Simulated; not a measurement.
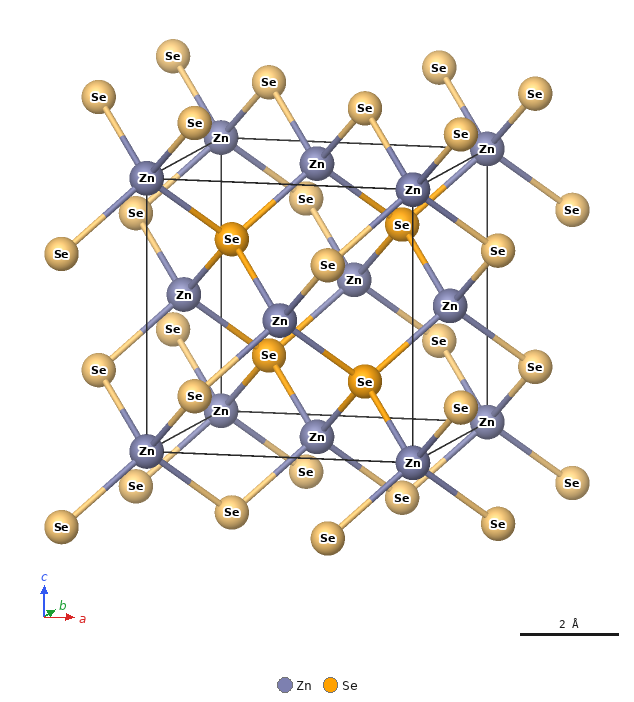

The structure as given in the input (ball-and-stick view of the cell 4 times as large as that of the calculation, set on its symmetry axes, seen slightly off an axis; neighbours outside the cell are drawn fainter). Near neighbours in the crystal (not all of them lie inside the picture): Zn has 4 Se at 2.45 Å; Se has 4 Zn at 2.45 Å.

**Band-structure calculation of ZnSe (part 1 of 2)**

ZnSe (F-43m, 2 atoms in the cell), computed with DFT, HSE06, plane waves, PAW, no spin polarisation (unnamed code).

The structure was built on a prototype by a generator. The geometry comes from this level: r2SCAN (a point of a series of strains).

**The program's output**
```
Warning: output.stress: scf.convergence.dr2_threshold = 1e-7 eV (the SCF's general default) is looser than the 2e-10 eV advised for a printed stress (1e-10 eV for each atom of the cell: 2). What an SCF threshold leaves in a stress goes as its square root, and in the free energy as the threshold itself, and one threshold admits the most on a small cell: of the crystals measured, under no hybrid functional and no lock of the moments, on runs that ended without the residual-converged pass, on stresses that held no estimate of that error, the worst erred by over 100 MPa in a component at 1e-7 eV an atom and by under 5 at 1e-10. Set scf.convergence.dr2_threshold to 2e-10 eV or tighter. The threshold is an SCF's pass mark: one that does not reach it within its budget of iterations ends unconverged, or closes short of it on a stop that the run arms, and scf.convergence.dr2_threshold's page says what that costs each kind of run
Warning: output.stress: scf.exx.energy_threshold = 1e-6 eV is looser than the 2e-8 eV advised for a stress under a hybrid functional (1e-8 eV for each atom of the cell: 2). Every SCF of the exchange loop can meet its threshold on dr2 while the loop round them stops early: no threshold on dr2 bounds what that leaves in the stress. Set scf.exx.energy_threshold to 2e-8 eV or tighter. The threshold is the loop's pass mark: a loop that does not reach it within its budget of cycles ends unconverged, and scf.exx.energy_threshold's page has the law
scf.n_extra_bands = 4 over 14 filled bands (N_el = 28.0): the run solves 18 bands
Engine: dft, x86_64-unknown-linux-gnu
Pseudopotentials: kind: paw
Pseudopotential: Zn, paw, valence charge 12, recommended cutoff 420 eV (normal), Zn.paw
Pseudopotential: Se, paw, valence charge 16, recommended cutoff 420 eV (normal), Se.paw
Functional definition: HSE06
  parameter a = 0.25
  parameter omega = 0.11/bohr
  exchange = pbe_x - a*pbe_x_sr(omega) + a*exact_x_sr(omega)
  correlation = pbe_c
davidson cushion auto → on  (no smearing: the cushion is to keep the highest requested band from converging to the state above it; pin scf.eigensolver.cushion to override)
Crystal: 2 atoms, lattice volume = 45.447 Å³
Basis set: ecut = 420 eV, 893 PW (Γ), exchange–correlation on 54×54×54 points (8 copies of the dense FFT grid, shifted against one another)
Bands: 18, of which v1, the nominal top of the filled ones, is band 14 counted from 1 (13 counted from 0)
Symmetry: 24 space group operations
Space group: F-43m (ITA 216), of the structure as read, at distance tolerance 3.6e-5 Å
k-points: 16 of 216 (time reversal used)
Non-local potential: Zn, projectors of the file, l = 0: 2, l = 1: 2, l = 2: 3, l = 3: 1
Non-local potential: Se, projectors of the file, l = 0: 2, l = 1: 2, l = 2: 3, l = 3: 1
PAW form: soft (Blöchl's): semilocal exchange-correlation on the pseudo side does not see the compensation charge
PAW frozen core: Zn, regenerated for the run's functional, and the local potential with it (the file was generated under x = pbe(κ = 0.804, μ = 0.2195149727645171), c = pbe(β = 0.06672455060314922))
PAW frozen core: Se, regenerated for the run's functional, and the local potential with it (the file was generated under x = pbe(κ = 0.804, μ = 0.2195149727645171), c = pbe(β = 0.06672455060314922))
PAW one-centre angular grid: Zn, 590 points (default); XC on 64 Gauss nodes
PAW one-centre angular grid: Se, 590 points (default); XC on 64 Gauss nodes
Initial density: superposition of atomic densities (neutral atoms: chi_scale 0, normalization atom), corrected by the library's trained network
Initial wavefunctions: pseudopotential atomic-orbital guess
Functional: x = pbe(κ = 0.804, μ = 0.2195149727645171), c = pbe(β = 0.06672455060314922), warm-up for x = pbe(κ = 0.804, μ = 0.2195149727645171) + 0.25 (exact − pbe) at short range (hse, ω = 0.20786987370883472 Å⁻¹), c = pbe(β = 0.06672455060314922); HSE06 as pw.x's `hse` composes it (authors' and Libxc's form: `xc: wpbeh`)
SCF iter   1: F=—  HF=-8789.522239 eV  |F-HF|=—  |Δ(HF+E_count)|=         —  Δρ=1.62e-3  dr2=1.23e-3  ethr=1.77e-3  ⟨swp⟩=8.2  Hψ=1335  notcnv=0
preconditioner: auto → none  [insulator: Δε(μ)=1.293 eV  Ē_g=11.958 eV  n_scr=14 (ndim 8)  ℏωp=23.4 eV  f_vac=0.121]
SCF iter   2: F=—  HF=-8789.521970 eV  |F-HF|=—  |Δ(HF+E_count)|=   2.70e-4  Δρ=1.32e-3  dr2=5.53e-4  ethr=4.38e-6  ⟨swp⟩=4.2  Hψ=1106  notcnv=0
iter 3 solved again at ethr=1.80e-8 eV; its pass at ethr=1.97e-6 eV (dr2=5.05e-6 eV) is discarded
SCF iter   3: F=-8789.521749 eV  HF=-8789.521734 eV  |F-HF|=1.45e-5  |Δ(HF+E_count)|=   2.35e-4  Δρ=1.51e-4  dr2=5.06e-6  ethr=1.80e-8  ⟨swp⟩=3.1  Hψ=1550  notcnv=0
SCF 1 stopped early in 3 iterations: F = -8789.521749 eV  dr2 = 5.06e-6
  greatest PAW one-centre occupation: 1.000 electrons in one spin orbital (limit 2), on the Se atom at site 1 (counted from 0), in its partial waves of l = 2
Initial density: handed on by an earlier stage of this run
Initial wavefunctions: those handed on with the density
Functional: x = pbe(κ = 0.804, μ = 0.2195149727645171) + 0.25 (exact − pbe) at short range (hse, ω = 0.20786987370883472 Å⁻¹), c = pbe(β = 0.06672455060314922); HSE06 as pw.x's `hse` composes it (authors' and Libxc's form: `xc: wpbeh`)
Exchange kernel: α = 0.2500, screened, ω = 0.2079 Å⁻¹, Wigner–Seitz truncation, v(0) = 1046.6399 eV·Å³, q-mesh 6×6×6, nearest image of the exchange supercell L = 24.03 Å, pair-density grid 15×15×15, without the augmentation charges, whose exchange is taken in its separable form by FFT convolution over the k-point mesh (sized by the pseudopotential files, 24×24×24 at the most), smooth part of the exact exchange by density-matrix convolution
Frozen-core exchange: fock
SCF iter   1: F=—  HF=-8791.200988 eV  |F-HF|=—  |Δ(HF+E_count)|=         —  Δρ=2.02e-2  dr2=9.49e-2  ethr=1.81e-7  ⟨swp⟩=7.4  Hψ=1652  notcnv=0
preconditioner: auto → none  [insulator: Δε(μ)=2.367 eV  Ē_g=14.467 eV  n_scr=14 (ndim 8)  ℏωp=23.4 eV  f_vac=0.119]
SCF iter   2: F=—  HF=-8791.170059 eV  |F-HF|=—  |Δ(HF+E_count)|=   3.09e-2  Δρ=2.88e-3  dr2=5.46e-3  ethr=1.81e-7  ⟨swp⟩=5.1  Hψ=1394  notcnv=0
SCF iter   3: F=—  HF=-8791.175195 eV  |F-HF|=—  |Δ(HF+E_count)|=   5.14e-3  Δρ=4.40e-3  dr2=4.05e-3  ethr=1.81e-7  ⟨swp⟩=5.0  Hψ=1299  notcnv=0
SCF iter   4: F=—  HF=-8791.174824 eV  |F-HF|=—  |Δ(HF+E_count)|=   3.71e-4  Δρ=1.79e-3  dr2=6.52e-4  ethr=1.81e-7  ⟨swp⟩=4.0  Hψ=1019  notcnv=0
SCF iter   5: F=—  HF=-8791.175817 eV  |F-HF|=—  |Δ(HF+E_count)|=   9.93e-4  Δρ=8.01e-4  dr2=1.49e-4  ethr=1.81e-7  ⟨swp⟩=4.0  Hψ=1019  notcnv=0
SCF iter   6: F=-8791.175738 eV  HF=-8791.175738 eV  |F-HF|=3.52e-7  |Δ(HF+E_count)|=   7.96e-5  Δρ=1.83e-5  dr2=8.62e-7  ethr=1.81e-7  ⟨swp⟩=4.0  Hψ=925  notcnv=0
SCF 2 stopped early in 6 iterations: F = -8791.175738 eV  dr2 = 8.62e-7
hybrid outer 1: dexx = +1.222e-2 eV, tail = 7.58e-5 eV
Exchange kernel: α = 0.2500, screened, ω = 0.2079 Å⁻¹, Wigner–Seitz truncation, v(0) = 1046.6399 eV·Å³, q-mesh 6×6×6, nearest image of the exchange supercell L = 24.03 Å, pair-density grid 15×15×15, without the augmentation charges, whose exchange is taken in its separable form by FFT convolution over the k-point mesh (sized by the pseudopotential files, 24×24×24 at the most), smooth part of the exact exchange by density-matrix convolution
Frozen-core exchange: fock
SCF iter   1: F=—  HF=-8791.175393 eV  |F-HF|=—  |Δ(HF+E_count)|=         —  Δρ=9.45e-5  dr2=2.46e-6  ethr=1.35e-6  ⟨swp⟩=2.6  Hψ=656  notcnv=0
preconditioner: auto → none  [insulator: Δε(μ)=2.421 eV  Ē_g=14.194 eV  n_scr=14 (ndim 8)  ℏωp=23.4 eV  f_vac=0.119]
SCF iter   2: F=—  HF=-8791.175393 eV  |F-HF|=—  |Δ(HF+E_count)|=   1.47e-7  Δρ=2.92e-5  dr2=2.95e-7  ethr=8.08e-9  ⟨swp⟩=4.0  Hψ=1082  notcnv=0
SCF iter   3: F=—  HF=-8791.175394 eV  |F-HF|=—  |Δ(HF+E_count)|=   8.80e-7  Δρ=2.18e-5  dr2=1.20e-7  ethr=5.19e-10  ⟨swp⟩=4.2  Hψ=955  notcnv=0
SCF iter   4: F=-8791.175394 eV  HF=-8791.175394 eV  |F-HF|=6.97e-10  |Δ(HF+E_count)|=   2.89e-8  Δρ=5.99e-6  dr2=8.50e-9  ethr=3.88e-10  ⟨swp⟩=3.0  Hψ=722  notcnv=0
SCF 3 converged in 4 iterations: F = -8791.175394 eV  dr2 = 8.50e-9
  Residual-converged pass: ⟨swp⟩=3.6  Hψ=763  notcnv=0  max |occ|·‖R‖ = 2.4e-6 eV (tolerance 2.4e-6 eV)  dr2=8.41e-9  dr2_onsite=7.75e-10  max |Δocc| = 0.0e0
```

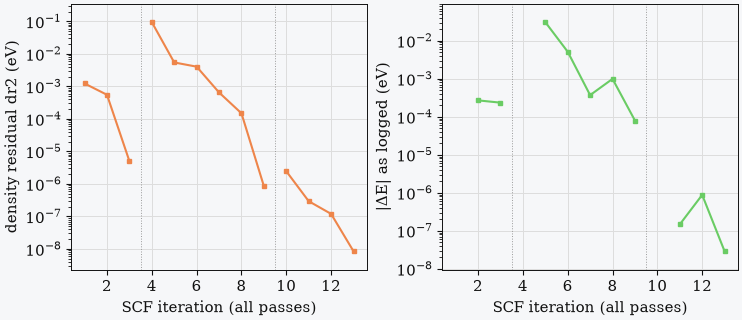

Convergence of the self-consistent field: density residual dr2 and size of the energy change against the SCF iteration. The run starts with a semilocal functional; after that each stretch between dotted lines is one SCF of the hybrid functional between two exact rebuilds of the exchange operator by the outer loop. Early passes are stopped at a loose threshold. The passes take 3, 6 and 4 iterations.

```
hybrid outer 2: dexx = +9.331e-7 eV, tail = 4.97e-8 eV, Δε = 3.80e-3 eV (about 1.53e-4 eV left of the loop's levels)
NSCF: frozen V_eff on 6 k-points
hybrid SCF converged: 2 outer / 10 inner (+3 warm-up), last move |dexx| = 9.33e-7 eV, tail = 4.97e-8 eV
Stability not checked: this state was not tested for a lower state beside it, because the functional holds exact exchange (a hybrid, or Hartree-Fock), whose exchange loop this test does not read (fock_operator; see scf.lower_state_search)
Free energy (F): -8791.175393 eV
Frozen-core exchange: fock
Harris-Foulkes:  -8791.175393 eV  (|F-HF|=6.97e-10)
Internal energy: -8791.175393 eV  (E = F + TS)
E sigma→0 (E₀):  -8791.175393 eV
Fermi energy:    6.154918 eV
--- Per-component energies (eV) ---
  E_band       = -454.500645
  E_kinetic    = 249.059699
  E_local      = -4399.212106  (includes V_loc(G=0)·N_el)
  E_nonlocal   = 22.323311
  E_hartree    = 2043.526900
  E_xc         = -192.363800
  E_vxc        = -120.108686  (∫ρ·V_xc dr)
  E_exx        = -110.171944  (= α·E_x^exact, valence–valence)
  E_paw        = -3681.638372  (= ΣΔE_a)
  E_vpaw       = -73.271382  (= ΣTr[D̂ρ^β])
  E_aug_tail   = -0.000900  (compensation charges beyond the density's cutoff)
  E_ewald      = -2722.267874
  E_core_change = -0.430313  (= ΣΔE_core)
  E_smearing   = -0.000000  (= −TS)
  E_closure    = 0.000005  (closes the sum)
  Σ components = -8791.175393   (vs F -8791.175393, Δ=1.82e-12)
--- Forces (eV/Å), atoms counted from 1 ---
  atom   1  Zn     0.00000000    -0.00000000     0.00000000
  atom   2  Se    -0.00000000     0.00000000    -0.00000000
  max |Σ_I F_I| component: 1.80e-16 eV/Å
--- Stress (GPa, compression-positive) ---
        1.249592       0.000000      -0.000000
        0.000000       1.249592       0.000000
       -0.000000       0.000000       1.249592
  P = ⅓ Tr σ = 1.2496 GPa (12.496 kbar)
--- Band table (eV; the first three rows and the last of 16) ---
  k-point 0: bands = ["-44.2322", "-44.2322", "-44.2322", "-44.2270", "-44.2270", "-8.2148", "-2.0955", "-2.0955", "-2.0955", "-1.7682", "-1.7682", "6.1549", "6.1549", "6.1549", "8.5770", "13.1045", "13.1045", "13.1045"]
  k-point 1: bands = ["-44.2322", "-44.2322", "-44.2322", "-44.2270", "-44.2270", "-8.0224", "-2.0716", "-2.0716", "-2.0549", "-1.7699", "-1.7699", "4.2063", "5.8906", "5.8906", "9.8189", "13.1579", "13.5338", "13.5338"]
  k-point 2: bands = ["-44.2322", "-44.2322", "-44.2322", "-44.2270", "-44.2270", "-7.5929", "-2.0309", "-2.0309", "-1.8538", "-1.7639", "-1.7639", "1.7840", "5.4382", "5.4382", "9.9619", "13.7808", "13.7808", "14.9489"]
  k-point 15: bands = ["-44.2322", "-44.2321", "-44.2320", "-44.2270", "-44.2269", "-7.0564", "-1.9617", "-1.9151", "-1.8344", "-1.7537", "-1.4515", "1.1633", "3.3193", "3.4776", "11.5547", "12.1435", "15.7058", "15.9960"]
```

The HSE06 single point behind this (2 atoms in its input) took 90 s (wall time) on 4 threads of Intel Xeon at 2.5 GHz (Skylake/Cascade Lake), with a peak memory of 1.5 GiB. Launch command: `dft run input.yaml --threads 4 --pin off --max-ram 4608MiB --backend cpu --events-out ev --progress --plain --runs-dir out`. The host was shared, and the unnamed code was a development build.
